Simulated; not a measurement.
## A series of single points on TaN

System: TaN (Pm-3m, 2 atoms in the cell).
Method: Kohn-Sham DFT of a periodic cell, PBE, built-in PAW, no spin polarisation.

The 5 runs differ only in the geometry, by an even scaling of the cell at fixed fractional positions. The structure was built on a prototype by a generator; it need not be a known phase.

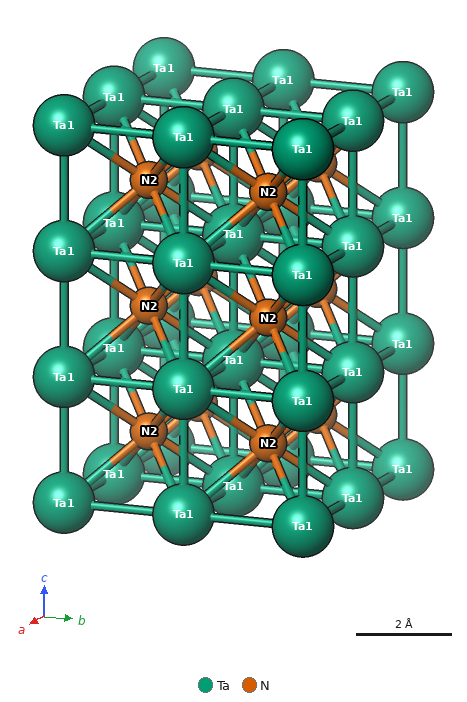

Figure 1. The structure of run 3 (ball-and-stick view of the cell of the calculation, repeated 2 × 2 × 3, seen slightly off an axis; atoms are numbered from 1 in the order of the input).

**Input of run 3**
```yaml
crystal:
  lattice:
    - [2.73230769, 0.0, 0.0]
    - [0.0, 2.73230769, 0.0]
    - [0.0, 0.0, 2.73230769]
  atoms:
    - { symbol: Ta, position: [0.0, 0.0, 0.0] }
    - { symbol: "N", position: [0.5, 0.5, 0.5] }
hamiltonian:
  xc: pbe
  pseudopotentials: { kind: paw }
kpoints:
  mp_grid: { grid: [10, 10, 10] }
scf:
  occupations: { method: fermi_dirac, width: 0.05 }
output:
  forces: true
  stress: true
  eigenvalues: true
```

Command:
```bash
dft run input.yaml --threads 2 --pin off --max-ram 5632MiB --backend cpu --events-out ev --progress --plain --runs-dir out
```

Run 2 differs from it as follows:
```diff
-    - [2.73230769, 0.0, 0.0]
-    - [0.0, 2.73230769, 0.0]
-    - [0.0, 0.0, 2.73230769]
+    - [2.713969502, 0.0, 0.0]
+    - [0.0, 2.713969502, 0.0]
+    - [0.0, 0.0, 2.713969502]
```

**Results, with one run withheld**

| run | volume per atom (Å³) | free energy per atom, from the lowest run given (meV) | pressure (GPa) |
| --- | --- | --- | --- |
| 1 | 9.791 | 37.44 | 21.21 |
| 2 | 9.995 | ? | ? |
| 3 | 10.199 | 3.45 | 6.02 |
| 4 | 10.403 | 0.00 | −0.46 |
| 5 | 10.811 | 15.72 | −11.52 |

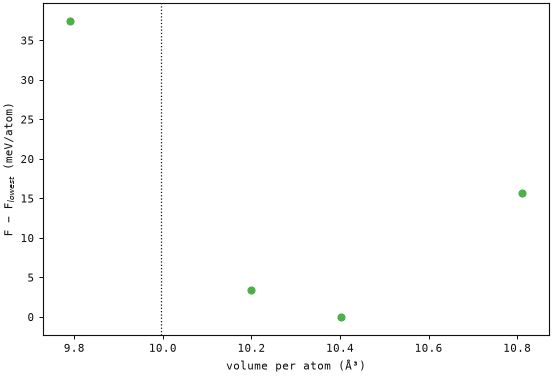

Figure 2. Free energy per atom of the runs given; the dotted line marks run 2.

What should run 2 give?

A quadratic polynomial in V^(−2/3) (the Birch–Murnaghan form), fitted to the 4 runs given, misses them by at most 0.04 meV per atom. With x = V^(−2/3) − 0.21138 Å⁻², it reads F = 0.89965 + 1413.7 x + 5.2235e+05 x² (meV per atom). At run 2 it gives 15.68 meV per atom, and the run itself gives 15.61. The slope of the fit gives a pressure −dF/dV of 13.21 GPa there, and the run prints 13.21 GPa. The fit has its minimum at 10.389 Å³ per atom, where V d²F/dV² gives 316 GPa: the bulk modulus at this level, since symmetry fixes the shape and the positions.

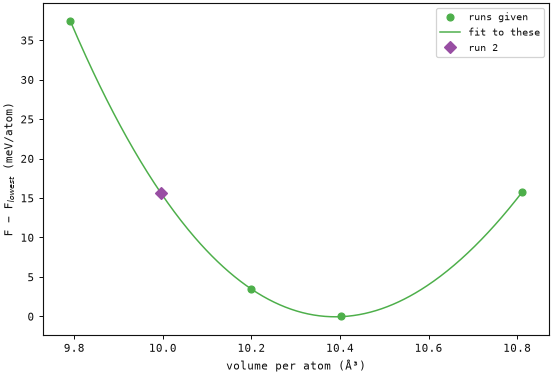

Figure 3. The fit and the withheld run.

**Output, shortened to warnings, some set-up lines, iterations and results (run 2)**
```
Basis set: ecut = 420 eV, 389 PW (Γ), exchange–correlation on 40×40×40 points (8 copies of the dense FFT grid, shifted against one another)
Symmetry: 48 space group operations
k-points: 56 of 1000
Initial density: superposition of atomic densities (neutral atoms: chi_scale 0, normalization atom), corrected by the library's trained network
[...]
SCF iter   1: F=—  HF=-10316.943355 eV  |F-HF|=—  |Δ(HF+E_count)|=         —  Δρ=1.13e-2  dr2=3.21e-2  ethr=1.77e-3  ⟨swp⟩=5.8  Hψ=3652  notcnv=0
SCF iter   2: F=—  HF=-10316.937174 eV  |F-HF|=—  |Δ(HF+E_count)|=   6.18e-3  Δρ=5.24e-3  dr2=5.43e-3  ethr=1.79e-4  ⟨swp⟩=1.4  Hψ=1205  notcnv=0
SCF iter   3: F=—  HF=-10316.936038 eV  |F-HF|=—  |Δ(HF+E_count)|=   1.14e-3  Δρ=4.16e-4  dr2=1.93e-5  ethr=3.02e-5  ⟨swp⟩=2.0  Hψ=897  notcnv=0
SCF iter   4: F=—  HF=-10316.936064 eV  |F-HF|=—  |Δ(HF+E_count)|=   2.59e-5  Δρ=4.87e-5  dr2=1.03e-7  ethr=1.07e-7  ⟨swp⟩=2.1  Hψ=1017  notcnv=0
SCF iter   5: F=-10316.936064 eV  HF=-10316.936064 eV  |F-HF|=1.56e-9  |Δ(HF+E_count)|=   1.27e-7  Δρ=1.13e-5  dr2=1.12e-8  ethr=5.72e-10  ⟨swp⟩=2.2  Hψ=1153  notcnv=0
SCF iter   6: F=-10316.936064 eV  HF=-10316.936064 eV  |F-HF|=3.15e-10  |Δ(HF+E_count)|=   2.29e-9  Δρ=1.63e-6  dr2=4.05e-10  ethr=6.22e-11  ⟨swp⟩=2.3  Hψ=2517  notcnv=0
SCF 1 converged in 6 iterations: F = -10316.936064 eV  dr2 = 4.05e-10
SCF converged after 6 iterations
Free energy (F): -10316.936064 eV
Harris-Foulkes:  -10316.936064 eV  (|F-HF|=3.15e-10)
Internal energy: -10316.935936 eV  (E = F + TS)
E sigma→0 (E₀):  -10316.936000 eV
Entropy (-TS):   -0.000129 eV (-0.064 meV/atom)
Fermi energy:    22.707809 eV
--- Per-component energies (eV) ---
  E_band       = -17.688230
  E_kinetic    = 502.470131
  E_local      = -511.975348  (includes V_loc(G=0)·N_el)
  E_nonlocal   = 61.098439
  E_hartree    = 173.634156
  E_xc         = -280.816583
  E_vxc        = -283.579957  (∫ρ·V_xc dr)
  E_paw        = -8524.542979  (= ΣΔE_a)
  E_vpaw       = -132.969938  (= ΣTr[D̂ρ^β])
  E_aug_tail   = 0.000267  (compensation charges beyond the density's cutoff)
  E_ewald      = -1736.804018
  E_smearing   = -0.000129  (= −TS)
  E_closure    = 0.000000  (closes the sum)
  Σ components = -10316.936064   (vs F -10316.936064, Δ=0.00e0)
--- Forces (eV/Å), atoms counted from 1 ---
  atom   1  Ta    -0.00000000    -0.00000000     0.00000000
  atom   2  N      0.00000000     0.00000000     0.00000000
  max |Σ_I F_I| component: 3.48e-30 eV/Å
--- Stress (GPa, compression-positive) ---
       13.212122       0.000000       0.000000
        0.000000      13.212122       0.000000
        0.000000       0.000000      13.212122
  P = ⅓ Tr σ = 13.2121 GPa (132.121 kbar)
```

Notes: Spin–orbit coupling is left out, which matters for Ta.
